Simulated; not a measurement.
Be$_{16}$H: several calculations on one system

### Relaxation

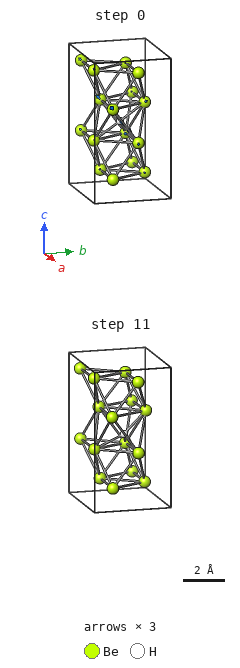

The structure of a defect cell of composition Be16H before (top) and after (bottom) a relaxation, at one scale. The blue arrows give the displacements, 3 times their true length.

The picture is a ball-and-stick view of the cell of the calculation (origin shifted), seen slightly off an axis.

It is an interstitial H in hcp Be. The run prepares the start of a later molecular dynamics calculation, from a guessed geometry.

All numbers below come from DFT LDA, scalar-relativistic, plane waves, PAW. (plane-wave cutoff 420 eV; k-point mesh 2 × 3 × 2; occupations fermi dirac; smearing width 0.1 eV; no spin polarisation; atoms relaxed in a fixed cell; force threshold 0.08 eV/Å; at most 25 steps)

> Summarise the run.

The H atom moves most: 0.28 Å along [1 3 −2]. Largest moves by element: H 0.28 Å, Be 0.11 Å. The cell doesn't change. Near-neighbour distances that change, for instance: Be–H 1.579 → 1.942 Å, Be–H 1.676 → 1.937 Å, Be–H 1.621 → 1.449 Å, Be–Be 2.229 → 2.371 Å. Bond angles that change, for instance: Be–H–Be 93.5° → 108.6°, Be–H–Be 88.9° → 98.9°, Be–H–Be 92.6° → 98.7°. Over 10 accepted moves (11 points after the start) the energy falls by 0.116 eV per cell of the calculation. Largest force component left free by the constraints: 0.43 eV/Å at the start, 0.038 eV/Å at the end. The line search rejected the trial step at point 10 of the run, counted from 0. The forces were under the threshold at step 2 (counted from 0), but the run went on from there.

Limits of the set-up: the k-point mesh may be coarse for a cell with partly filled bands; the periodic images lie only 4.0 Å apart, so the values are limited by the cell's size.

### Dynamics

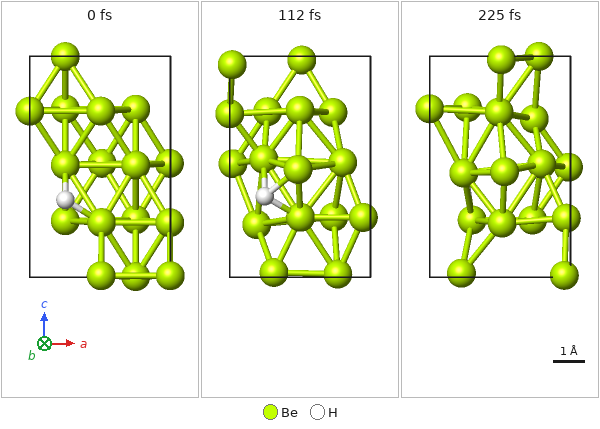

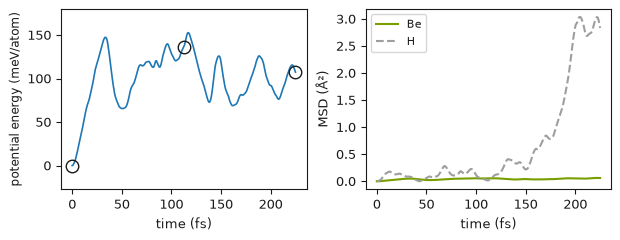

Molecular dynamics of Be with an interstitial H (17 atoms in the cell), 225 fs long. Frames and the history of the run. A ball-and-stick model of the simulation cell, seen along the b axis. Atoms that leave the cell re-enter on the other side. Bonds to atoms that aren't drawn are left out.

Theory: DFT LDA, scalar-relativistic, plane waves, PAW. Set-up: plane-wave cutoff 420 eV; k-point mesh 2 × 3 × 2; Fermi-Dirac smearing 0.1 eV; Langevin thermostat (NVT); set temperature 900 K; time step 0.75 fs; friction 0.05 per fs.

Q: What do the frames and curves show?

A: Over the second half the temperature averages 866 K (spread ±177 K). The potential energy in the second half lies on average 101 meV per atom above the first frame. Root-mean-square distances from the starting positions over the second half, with the common drift of all atoms taken out: H 1.10 Å, Be 0.21 Å. Against the typical shortest distance between atoms in the first frame, about 2.2 Å, the H atoms wander away from their sites and keep going, while the Be atoms only vibrate. 1 of the 17 free atoms end more than three quarters of that spacing from the start.

Limits of the set-up: the k-point mesh may be coarse for a cell with partly filled bands; the periodic images lie only 4.0 Å apart, so the values are limited by the cell's size.

The run took 7.2 min on 1 thread of Arm Neoverse V2, on a shared host, peak memory 0.31 GiB.

### Dynamics

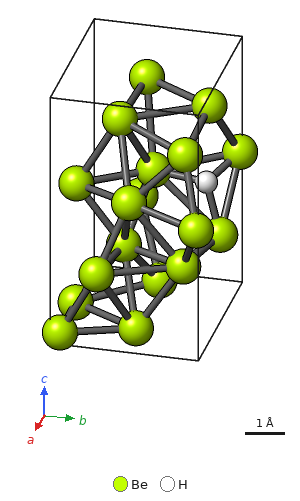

Starting frame of a dynamics run of Be with an interstitial H (17 atoms in the cell). It starts from the last geometry of an earlier run, with fresh velocities. The picture is a ball-and-stick view of the simulation cell, seen from a free direction. Bonds to atoms that aren't drawn are left out.

Level of theory: DFT LDA, scalar-relativistic, plane waves, PAW.

Input file:
```yaml
crystal:
  lattice:
    - [-2.29, -3.966396, 0.0]
    - [3.435, -1.983198, 0.0]
    - [0.0, 0.0, 7.17686]
  atoms:
    - { symbol: Be, position: [0.79749252, 0.5176303, 0.03331738] }
    - { symbol: Be, position: [0.5360414, 0.3587761, 0.27805091] }
    - { symbol: Be, position: [0.81617435, 0.47738858, 0.54577158] }
    - { symbol: Be, position: [0.51405533, 0.32557187, 0.78100303] }
    - { symbol: Be, position: [0.53004969, 0.03186785, 0.01831528] }
    - { symbol: Be, position: [0.32274734, 0.94564941, 0.2922753] }
    - { symbol: Be, position: [0.55324424, 0.04404465, 0.51092095] }
    - { symbol: Be, position: [0.28947896, 0.86312597, 0.80125145] }
    - { symbol: Be, position: [0.24711639, 0.51400538, 0.05105736] }
    - { symbol: Be, position: [-0.00834859, 0.30954374, 0.30041967] }
    - { symbol: Be, position: [0.26352519, 0.47878522, 0.50445143] }
    - { symbol: Be, position: [0.021768, 0.36181225, 0.79571306] }
    - { symbol: Be, position: [-0.02248649, 0.05876156, 0.04121664] }
    - { symbol: Be, position: [0.75191641, 0.82337333, 0.2918216] }
    - { symbol: Be, position: [0.00688354, -0.01424085, 0.53129249] }
    - { symbol: Be, position: [0.76399056, 0.84012561, 0.75004176] }
    - { symbol: H, position: [0.27951752, -0.1594076, 0.48489002] }
basis:
  ecutwfc: 420.0
kpoints:
  mp_grid: { grid: [2, 3, 2] }
hamiltonian:
  xc: lda
scf:
  occupations: { method: fermi_dirac, width: 0.1 }
  lower_state_search: "off"
md:
  timestep: 0.5
  n_steps: 300
  ensemble: nvt_langevin
  temperature: 1260.0
  initial_velocities: maxwell_boltzmann
  seed: 646267
  friction: 0.05
```

Run as
```bash
dft run input.yaml --threads 1 --pin off --max-ram 3072MiB --backend cpu --events-out ev --progress --plain --runs-dir out
```

Q: Predict how the run goes.

A: The mean temperature in the second half is 1042 K (standard deviation 240 K). The potential energy still changes at the end, so equilibrium isn't shown. The potential energy in the second half lies on average 21.6 meV per atom below the first frame. In the second half of the run the atoms are, in the root-mean-square, this far from where they began (common drift taken out): H 0.45 Å, Be 0.28 Å. Against the typical shortest distance between atoms in the first frame, about 2.0 Å these are wide excursions, but the first-neighbour bonds of the start all hold: the network flexes, or its layers or units shift against each other, without breaking.

Along the run (each row but the first and the last is the mean over the interval that it begins):

| time (fs) | potential energy (meV/atom) | T (K) |
| --- | --- | --- |
| 0.0 | 0.0 | 1186 |
| 18.5 | 28.2 | 1156 |
| 37.0 | 5.9 | 944 |
| 55.5 | -11.4 | 1090 |
| 74.0 | -18.9 | 1277 |
| 92.5 | -11.8 | 924 |
| 111.0 | -29.8 | 1111 |
| 129.5 | -27.7 | 903 |
| 148.0 | -17.1 | 1013 |

The paths of the atoms:

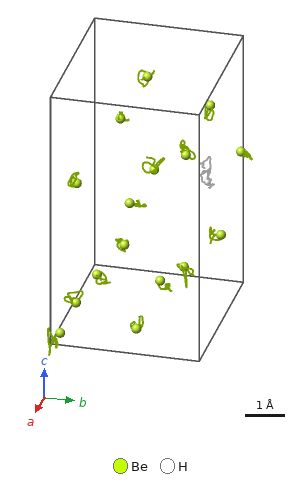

Limits of the set-up: the k-point mesh may be coarse for a cell with partly filled bands; the periodic images lie only 4.0 Å apart, so the values are limited by the cell's size.
